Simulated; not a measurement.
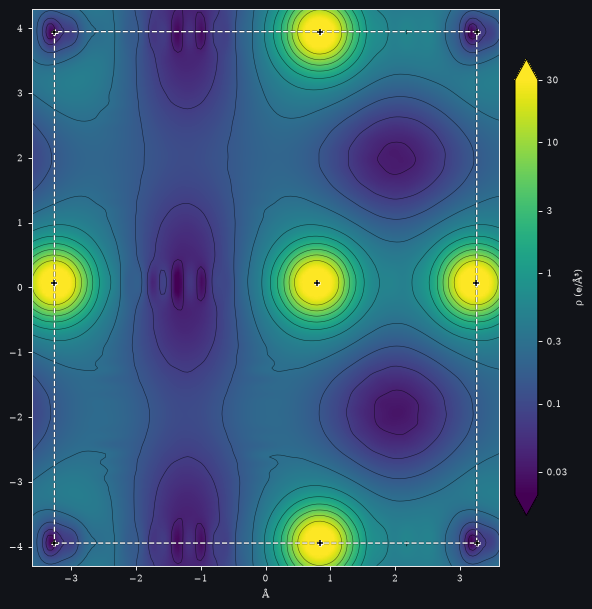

The valence pseudo-density on a plane through atoms (crosses mark nuclei in the plane).

All numbers below come from an electronic-structure code, DFT PBEsol, scalar-relativistic, plane waves, PAW.

Candidates:
A. Al₃GaN₄, a = 6.26 Å, b = 10.84 Å, c = 5.04 Å, α = 90.00°, β = 90.00°, γ = 90.00°. Space group Cmc2₁; a generated structure, not necessarily the stable one.
B. MgZn₃Cu₈Sn₄S₁₆, a = 7.62 Å, b = 7.62 Å, c = 10.81 Å, α = 90.00°, β = 90.00°, γ = 90.00°. Space group P-4; a generated structure, not necessarily the stable one; computed without spin polarisation.
C. SiGe₃, a = 6.52 Å, b = 7.89 Å, c = 7.89 Å, α = 60.01°, β = 90.00°, γ = 90.00°. Space group P1; a generated structure, not necessarily the stable one.

Which system is this?

Candidate C: SiGe₃ on the (001) plane of the conventional cell, which holds Si and Ge. Ge–Ge (2.46 Å): ρ is about 0.51 e/Å³ halfway.

Timing: 3 timed runs behind this (inputs of 16 to 32 atoms) took 9.5 s to 9 min of wall time each, on 4 to 8 threads of Intel Xeon at 2.7 GHz. Of these: PBEsol cell relaxation, 9 min on 8 threads. The hosts were shared, and the program was a development build.
